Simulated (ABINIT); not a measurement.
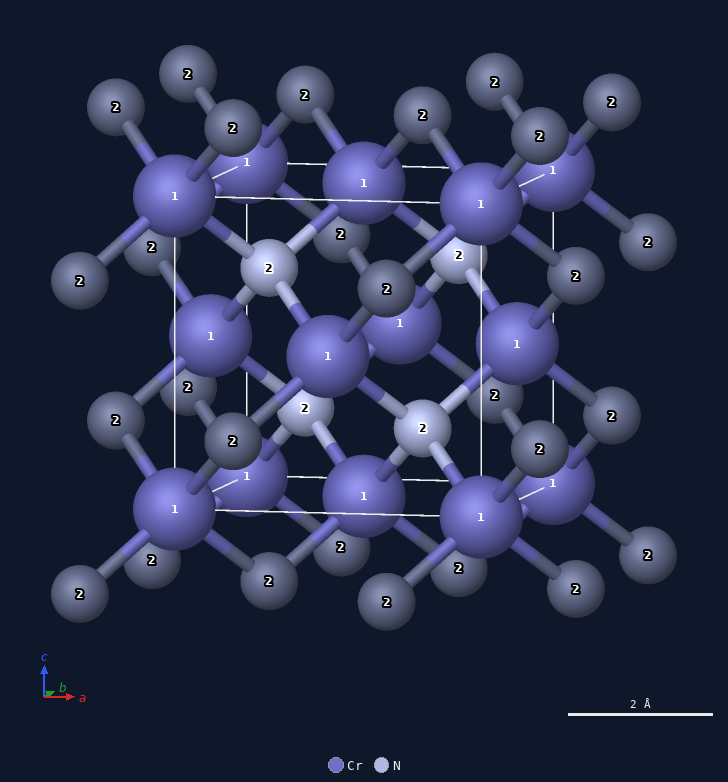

*The input geometry (ball-and-stick view of the cell 4 times as large as that of the calculation, set on its symmetry axes, seen slightly off an axis; neighbours outside the cell are drawn fainter; atoms are numbered from 1 in the order of the input). An atom can appear more than once, as a periodic image.*

Near neighbours in the periodic cell (some may lie outside the picture): Cr has 4 N at 1.91 Å; N has 4 Cr at 1.91 Å.

## Phonon calculation of CrN (part 1 of 3)

The run: phonon calculation of CrN (2 atoms in the cell). Method and program: Kohn-Sham DFT of a periodic cell, LDA, DFT+U, JTH PAW LDA v2.0, spin-polarised (ABINIT 10.8.3).

The structure was built on a prototype by a generator; it need not be a known phase.

**Output**
```
.Version 10.8.3 of ABINIT
 DATASET    1 : space group F-4 3 m (#216); Bravais cF (face-center cubic)
================================================================================
 Values of the parameters that define the memory need for DATASET  1.
     intxc =       0    ionmov =       0      iscf =      17    lmnmax =      18
     lnmax =       6     mgfft =      30  mpssoang =       3    mqgrid =    3001
     natom =       2  nloc_mem =       2    nspden =       2   nspinor =       1
    nsppol =       2      nsym =      24    n1xccc =       1    ntypat =       2
    occopt =       3   xclevel =       1
       mpw =         920          nfft =       27000          nkpt =          28
 PAW method is used; the additional fine FFT grid is defined by:
   mgfftf=        40    nfftf =     64000
================================================================================
================================================================================

 DATASET    2 : space group F-4 3 m (#216); Bravais cF (face-center cubic)
================================================================================
 Values of the parameters that define the memory need for DATASET  2 (RF).
     intxc =       0      iscf =       7    lmnmax =      18     lnmax =       6
     mgfft =      30  mpssoang =       3    mqgrid =    3001     natom =       2
  nloc_mem =       2    nspden =       2   nspinor =       1    nsppol =       2
      nsym =      24    n1xccc =       1    ntypat =       2    occopt =       3
   xclevel =       1
      nfft =       27000          nkpt =         432
================================================================================
================================================================================

--------------------------------------------------------------------------------
------------- Echo of variables that govern the present computation ------------
--------------------------------------------------------------------------------
 -outvars: echo values of preprocessed input variables --------
            acell      5.8832837241E+00  5.8832837241E+00  5.8832837241E+00 Bohr
              amu      5.19961000E+01  1.40067400E+01
          chkprim           0
      chksymtnons           0
             ecut      2.60000000E+01 Hartree
           ecutsm      5.00000000E-01 Hartree
           getwfk1          0
           getwfk2          1
             iscf1         17
             iscf2          7
              ixc           7
           jdtset        1    2
                       outvar_i_n : Printing only first  50 k-points.
           kptopt1          1
           kptopt2          2
         kptrlatt        6   -6    6     -6    6    6     -6   -6    6
          kptrlen      4.99213178E+01
            lpawu           2      -1
            natom           2
            nband1         19
            nband2         19
           nbdbuf1          4
           nbdbuf2          2
           ndtset           2
            ngfft          30      30      30
          ngfftdg          40      40      40
             nkpt1         28
             nkpt2        432
            nline1          6
            nline2          4
             nqpt1          0
             nqpt2          1
           nspden           2
           nsppol           2
            nstep          80
             nsym          24
           ntypat           2
                       prtocc : prtvol=0, do not print more k-points.
                       1.000000  1.000000  1.000000  1.000000  1.000000  1.000000
                       1.000000  1.000000  1.000000  1.000000  0.000000  0.000000
                       0.000000  0.000000  0.000000  0.000000  0.000000  0.000000
                       0.000000
                       1.000000  1.000000  1.000000  1.000000  1.000000  1.000000
                       1.000000  1.000000  1.000000  1.000000  0.000000  0.000000
                       0.000000  0.000000  0.000000  0.000000  0.000000  0.000000
                       0.000000
                       1.000000  1.000000  1.000000  1.000000  1.000000  1.000000
                       1.000000  1.000000  1.000000  1.000000  0.000000  0.000000
                       0.000000  0.000000  0.000000  0.000000  0.000000  0.000000
                       0.000000
                       1.000000  1.000000  1.000000  1.000000  1.000000  1.000000
                       1.000000  1.000000  1.000000  1.000000  0.000000  0.000000
                       0.000000  0.000000  0.000000  0.000000  0.000000  0.000000
                       0.000000
                       1.000000  1.000000  1.000000  1.000000  1.000000  1.000000
                       1.000000  1.000000  1.000000  1.000000  0.000000  0.000000
                       0.000000  0.000000  0.000000  0.000000  0.000000  0.000000
                       0.000000
                       1.000000  1.000000  1.000000  1.000000  1.000000  1.000000
                       1.000000  1.000000  1.000000  1.000000  0.000000  0.000000
                       0.000000  0.000000  0.000000  0.000000  0.000000  0.000000
                       0.000000
                       1.000000  1.000000  1.000000  1.000000  1.000000  1.000000
                       1.000000  1.000000  1.000000  1.000000  0.000000  0.000000
                       0.000000  0.000000  0.000000  0.000000  0.000000  0.000000
                       0.000000
                       1.000000  1.000000  1.000000  1.000000  1.000000  1.000000
                       1.000000  1.000000  1.000000  1.000000  0.000000  0.000000
                       0.000000  0.000000  0.000000  0.000000  0.000000  0.000000
                       0.000000
                       1.000000  1.000000  1.000000  1.000000  1.000000  1.000000
                       1.000000  1.000000  1.000000  1.000000  0.000000  0.000000
                       0.000000  0.000000  0.000000  0.000000  0.000000  0.000000
                       0.000000
                       1.000000  1.000000  1.000000  1.000000  1.000000  1.000000
                       1.000000  1.000000  1.000000  1.000000  0.000000  0.000000
                       0.000000  0.000000  0.000000  0.000000  0.000000  0.000000
                       0.000000
                       1.000000  1.000000  1.000000  1.000000  1.000000  1.000000
                       1.000000  1.000000  1.000000  1.000000  0.000000  0.000000
                       0.000000  0.000000  0.000000  0.000000  0.000000  0.000000
                       0.000000
                       1.000000  1.000000  1.000000  1.000000  1.000000  1.000000
                       1.000000  1.000000  1.000000  1.000000  0.000000  0.000000
                       0.000000  0.000000  0.000000  0.000000  0.000000  0.000000
                       0.000000
                       1.000000  1.000000  1.000000  1.000000  1.000000  1.000000
                       1.000000  1.000000  1.000000  1.000000  0.000000  0.000000
                       0.000000  0.000000  0.000000  0.000000  0.000000  0.000000
                       0.000000
                       1.000000  1.000000  1.000000  1.000000  1.000000  1.000000
                       1.000000  1.000000  1.000000  1.000000  0.000000  0.000000
                       0.000000  0.000000  0.000000  0.000000  0.000000  0.000000
                       0.000000
                       1.000000  1.000000  1.000000  1.000000  1.000000  1.000000
                       1.000000  1.000000  1.000000  1.000000  0.000000  0.000000
                       0.000000  0.000000  0.000000  0.000000  0.000000  0.000000
                       0.000000
                       1.000000  1.000000  1.000000  1.000000  1.000000  1.000000
                       1.000000  1.000000  1.000000  1.000000  0.000000  0.000000
                       0.000000  0.000000  0.000000  0.000000  0.000000  0.000000
                       0.000000
                       1.000000  1.000000  1.000000  1.000000  1.000000  1.000000
                       1.000000  1.000000  1.000000  1.000000  0.000000  0.000000
                       0.000000  0.000000  0.000000  0.000000  0.000000  0.000000
                       0.000000
                       1.000000  1.000000  1.000000  1.000000  1.000000  1.000000
                       1.000000  1.000000  1.000000  1.000000  0.000000  0.000000
                       0.000000  0.000000  0.000000  0.000000  0.000000  0.000000
                       0.000000
                       1.000000  1.000000  1.000000  1.000000  1.000000  1.000000
                       1.000000  1.000000  1.000000  1.000000  0.000000  0.000000
                       0.000000  0.000000  0.000000  0.000000  0.000000  0.000000
                       0.000000
                       1.000000  1.000000  1.000000  1.000000  1.000000  1.000000
                       1.000000  1.000000  1.000000  1.000000  0.000000  0.000000
                       0.000000  0.000000  0.000000  0.000000  0.000000  0.000000
                       0.000000
                       1.000000  1.000000  1.000000  1.000000  1.000000  1.000000
                       1.000000  1.000000  1.000000  1.000000  0.000000  0.000000
                       0.000000  0.000000  0.000000  0.000000  0.000000  0.000000
                       0.000000
                       1.000000  1.000000  1.000000  1.000000  1.000000  1.000000
                       1.000000  1.000000  1.000000  1.000000  0.000000  0.000000
                       0.000000  0.000000  0.000000  0.000000  0.000000  0.000000
                       0.000000
                       1.000000  1.000000  1.000000  1.000000  1.000000  1.000000
                       1.000000  1.000000  1.000000  1.000000  0.000000  0.000000
                       0.000000  0.000000  0.000000  0.000000  0.000000  0.000000
                       0.000000
                       1.000000  1.000000  1.000000  1.000000  1.000000  1.000000
                       1.000000  1.000000  1.000000  1.000000  0.000000  0.000000
                       0.000000  0.000000  0.000000  0.000000  0.000000  0.000000
                       0.000000
                       1.000000  1.000000  1.000000  1.000000  1.000000  1.000000
                       1.000000  1.000000  1.000000  1.000000  0.000000  0.000000
                       0.000000  0.000000  0.000000  0.000000  0.000000  0.000000
                       0.000000
                       1.000000  1.000000  1.000000  1.000000  1.000000  1.000000
                       1.000000  1.000000  1.000000  1.000000  0.000000  0.000000
                       0.000000  0.000000  0.000000  0.000000  0.000000  0.000000
                       0.000000
                       1.000000  1.000000  1.000000  1.000000  1.000000  1.000000
                       1.000000  1.000000  1.000000  1.000000  0.000000  0.000000
                       0.000000  0.000000  0.000000  0.000000  0.000000  0.000000
                       0.000000
                       1.000000  1.000000  1.000000  1.000000  1.000000  1.000000
                       1.000000  1.000000  1.000000  1.000000  0.000000  0.000000
                       0.000000  0.000000  0.000000  0.000000  0.000000  0.000000
                       0.000000
                       1.000000  1.000000  1.000000  1.000000  1.000000  1.000000
                       1.000000  1.000000  1.000000  1.000000  0.000000  0.000000
                       0.000000  0.000000  0.000000  0.000000  0.000000  0.000000
                       0.000000
                       1.000000  1.000000  1.000000  1.000000  1.000000  1.000000
                       1.000000  1.000000  1.000000  1.000000  0.000000  0.000000
                       0.000000  0.000000  0.000000  0.000000  0.000000  0.000000
                       0.000000
                       1.000000  1.000000  1.000000  1.000000  1.000000  1.000000
                       1.000000  1.000000  1.000000  1.000000  0.000000  0.000000
                       0.000000  0.000000  0.000000  0.000000  0.000000  0.000000
                       0.000000
                       1.000000  1.000000  1.000000  1.000000  1.000000  1.000000
                       1.000000  1.000000  1.000000  1.000000  0.000000  0.000000
                       0.000000  0.000000  0.000000  0.000000  0.000000  0.000000
                       0.000000
                       1.000000  1.000000  1.000000  1.000000  1.000000  1.000000
                       1.000000  1.000000  1.000000  1.000000  0.000000  0.000000
                       0.000000  0.000000  0.000000  0.000000  0.000000  0.000000
                       0.000000
                       1.000000  1.000000  1.000000  1.000000  1.000000  1.000000
                       1.000000  1.000000  1.000000  1.000000  0.000000  0.000000
                       0.000000  0.000000  0.000000  0.000000  0.000000  0.000000
                       0.000000
                       1.000000  1.000000  1.000000  1.000000  1.000000  1.000000
                       1.000000  1.000000  1.000000  1.000000  0.000000  0.000000
                       0.000000  0.000000  0.000000  0.000000  0.000000  0.000000
                       0.000000
                       1.000000  1.000000  1.000000  1.000000  1.000000  1.000000
                       1.000000  1.000000  1.000000  1.000000  0.000000  0.000000
                       0.000000  0.000000  0.000000  0.000000  0.000000  0.000000
                       0.000000
                       1.000000  1.000000  1.000000  1.000000  1.000000  1.000000
                       1.000000  1.000000  1.000000  1.000000  0.000000  0.000000
                       0.000000  0.000000  0.000000  0.000000  0.000000  0.000000
                       0.000000
                       1.000000  1.000000  1.000000  1.000000  1.000000  1.000000
                       1.000000  1.000000  1.000000  1.000000  0.000000  0.000000
                       0.000000  0.000000  0.000000  0.000000  0.000000  0.000000
                       0.000000
                       1.000000  1.000000  1.000000  1.000000  1.000000  1.000000
                       1.000000  1.000000  1.000000  1.000000  0.000000  0.000000
                       0.000000  0.000000  0.000000  0.000000  0.000000  0.000000
                       0.000000
                       1.000000  1.000000  1.000000  1.000000  1.000000  1.000000
                       1.000000  1.000000  1.000000  1.000000  0.000000  0.000000
                       0.000000  0.000000  0.000000  0.000000  0.000000  0.000000
                       0.000000
                       1.000000  1.000000  1.000000  1.000000  1.000000  1.000000
                       1.000000  1.000000  1.000000  1.000000  0.000000  0.000000
                       0.000000  0.000000  0.000000  0.000000  0.000000  0.000000
                       0.000000
                       1.000000  1.000000  1.000000  1.000000  1.000000  1.000000
                       1.000000  1.000000  1.000000  1.000000  0.000000  0.000000
                       0.000000  0.000000  0.000000  0.000000  0.000000  0.000000
                       0.000000
                       1.000000  1.000000  1.000000  1.000000  1.000000  1.000000
                       1.000000  1.000000  1.000000  1.000000  0.000000  0.000000
                       0.000000  0.000000  0.000000  0.000000  0.000000  0.000000
                       0.000000
                       1.000000  1.000000  1.000000  1.000000  1.000000  1.000000
                       1.000000  1.000000  1.000000  1.000000  0.000000  0.000000
                       0.000000  0.000000  0.000000  0.000000  0.000000  0.000000
                       0.000000
                       1.000000  1.000000  1.000000  1.000000  1.000000  1.000000
                       1.000000  1.000000  1.000000  1.000000  0.000000  0.000000
                       0.000000  0.000000  0.000000  0.000000  0.000000  0.000000
                       0.000000
                       1.000000  1.000000  1.000000  1.000000  1.000000  1.000000
                       1.000000  1.000000  1.000000  1.000000  0.000000  0.000000
                       0.000000  0.000000  0.000000  0.000000  0.000000  0.000000
                       0.000000
                       1.000000  1.000000  1.000000  1.000000  1.000000  1.000000
                       1.000000  1.000000  1.000000  1.000000  0.000000  0.000000
                       0.000000  0.000000  0.000000  0.000000  0.000000  0.000000
                       0.000000
                       1.000000  1.000000  1.000000  1.000000  1.000000  1.000000
                       1.000000  1.000000  1.000000  1.000000  0.000000  0.000000
                       0.000000  0.000000  0.000000  0.000000  0.000000  0.000000
                       0.000000
                       1.000000  1.000000  1.000000  1.000000  1.000000  1.000000
```

Time and hardware: the LDA+U phonon run behind this took 20 min of wall time on one thread of Arm Neoverse V1. The host was shared, so the time is rough.
